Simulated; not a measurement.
Consider Si.

```cif
data_structure
_symmetry_space_group_name_H-M 'P 1'
_symmetry_Int_Tables_number 1
_cell_length_a 3.8339
_cell_length_b 3.8339
_cell_length_c 28.3244
_cell_angle_alpha 90.000
_cell_angle_beta 90.000
_cell_angle_gamma 120.000
_cell_volume 360.56
loop_
_atom_site_label
_atom_site_type_symbol
_atom_site_fract_x
_atom_site_fract_y
_atom_site_fract_z
_atom_site_occupancy
Si1 Si 0.66667 0.33333 0.84705 1
Si2 Si 0.66667 0.33333 0.93071 1
Si3 Si 0.00000 0.00000 0.95855 1
Si4 Si 0.00000 0.00000 0.04145 1
Si5 Si 0.33333 0.66667 0.06929 1
Si6 Si 0.33333 0.66667 0.15295 1
Si7 Si 0.00000 0.00000 0.18082 1
Si8 Si 0.00000 0.00000 0.26379 1
Si9 Si 0.66667 0.33333 0.29155 1
Si10 Si 0.66667 0.33333 0.37453 1
Si11 Si 0.33333 0.66667 0.40243 1
Si12 Si 0.33333 0.66667 0.48601 1
Si13 Si 0.66667 0.33333 0.51399 1
Si14 Si 0.66667 0.33333 0.59757 1
Si15 Si 0.33333 0.66667 0.62547 1
Si16 Si 0.33333 0.66667 0.70845 1
Si17 Si 0.00000 0.00000 0.73621 1
Si18 Si 0.00000 0.00000 0.81918 1
```

Space group P-3m1; a generated structure, not necessarily the stable one.

Theory: DFT PBEsol, scalar-relativistic, plane waves, PAW.

> What will maps of the valence pseudo-density and electron localisation function show?

Si–Si (2.35 Å): ρ is about 0.57 e/Å³ halfway; the ELF peaks at about 0.95 between the atoms; localised, covalent bonding.

> Metal or insulator at this level of theory?

It is gapped, with a Kohn–Sham gap of 0.44 eV on the k-point mesh (the band edges may lie off the mesh, which would make the gap smaller).

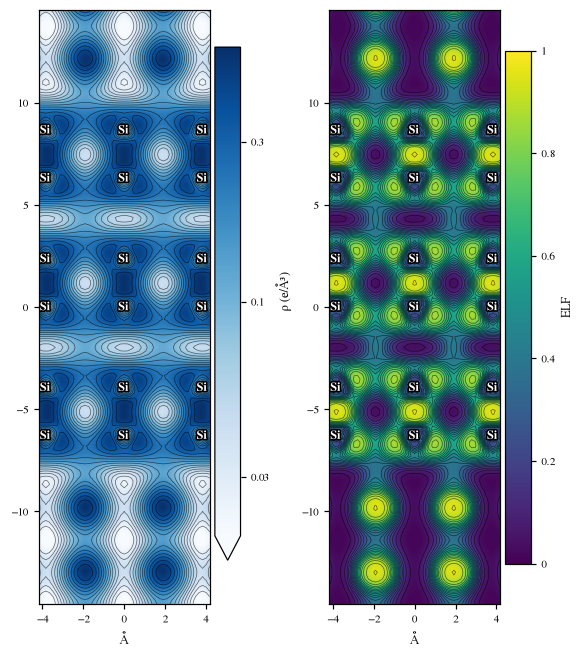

Computed valence pseudo-density and electron localisation function on the (010) plane of the conventional cell, in this order. 

Core electrons are frozen (PAW), and the valence fields are smoothed inside the atomic spheres.

Time and hardware: the PBEsol cell relaxation behind this (18 atoms in its input) took 16 min on one thread of Intel Xeon at 2.5 GHz (Skylake/Cascade Lake), with a peak memory of 0.9 GiB. The command was `dft run input.yaml --threads 1 --pin off --max-ram 2560MiB --backend cpu --events-out ev --progress --plain --runs-dir out`. The host was shared, so the time is rough. The program was a development build.
